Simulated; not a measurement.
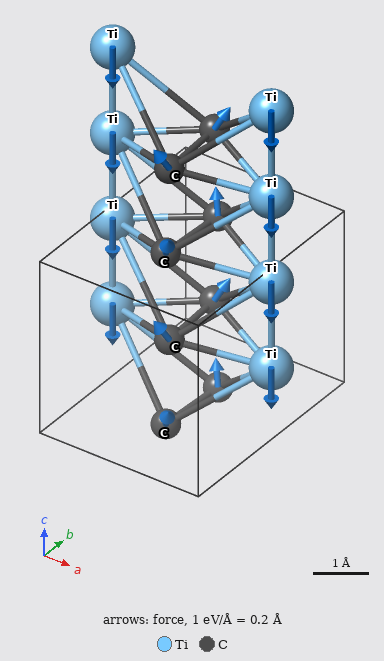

Starting geometry of a crystal of TiC$_{2}$ (built on the random type) (coarse preliminary run) with the computed forces as blue arrows. Style: ball-and-stick. Shown: the cell of the calculation, repeated 1 × 1 × 2 with one cell outlined, from a free direction.

Case: random cell with space group Pcc2 (No. 27).

Level of theory: DFT PBE, scalar-relativistic, plane waves, PAW. (plane-wave cutoff 420 eV; k-point mesh 6 × 4 × 4; occupations gaussian; smearing width 0.1 eV; no spin polarisation; cell and atoms relaxed; force threshold 0.04 eV/Å; at most 70 steps)

### What follows when this structure is relaxed?

It isn't relaxed: the largest force vector, on Ti atoms, is 4.62 eV/Å. The final displacements follow the starting forces only in part (cosine between the two patterns 0.78). The largest moves relative to the cell, 0.62 Å, are those of Ti atoms. By element the largest moves are Ti 0.62 Å, C 0.39 Å. The drawn cell changes as follows: a 3.578 → 2.986 Å (−16.6 %), b 4.596 → 5.470 Å (+19.0 %), c 3.792 → 5.922 Å (+56.2 %); the volume changes by +55.1 %. Near-neighbour distances that change, for instance: Ti–Ti 1.896 → 2.961 Å, C–C 1.898 → 2.961 Å, Ti–Ti 3.578 → 2.986 Å, C–Ti 2.516 → 2.210 Å. Among the angles between lasting bonds that change: Ti–C–Ti 129.6° → 85.0°, Ti–C–Ti 130.2° → 144.1°, Ti–C–C 64.7° → 72.0°. The space group (tolerance 0.01 Å) goes from Pcc2 (No. 27) to Pmmm (No. 47). After 18 accepted moves (21 points after the start) the energy has fallen by 10.987 eV per cell of the calculation. The largest force component goes from 4.6 to 0.02 eV/Å. Pressure: 59.28 GPa at the start and 0.10 GPa at the end. At 3 points the geometry stayed and the basis and grid were re-selected for the new cell (energy shift of 0.969 eV per cell of the calculation at most each time).

Limits of the set-up: the k-point mesh may be coarse for a cell with partly filled bands.

Time and hardware: the PBE cell relaxation behind this (6 atoms in its input) needed 81 s on one thread of Intel Xeon 6975P-C (Granite Rapids), with a peak memory of 0.42 GiB. Launch command: `dft run input.yaml --threads 1 --pin off --max-ram 2560MiB --backend cpu --events-out ev --progress --plain --runs-dir out`. The host was shared with other jobs. The program was a development build.
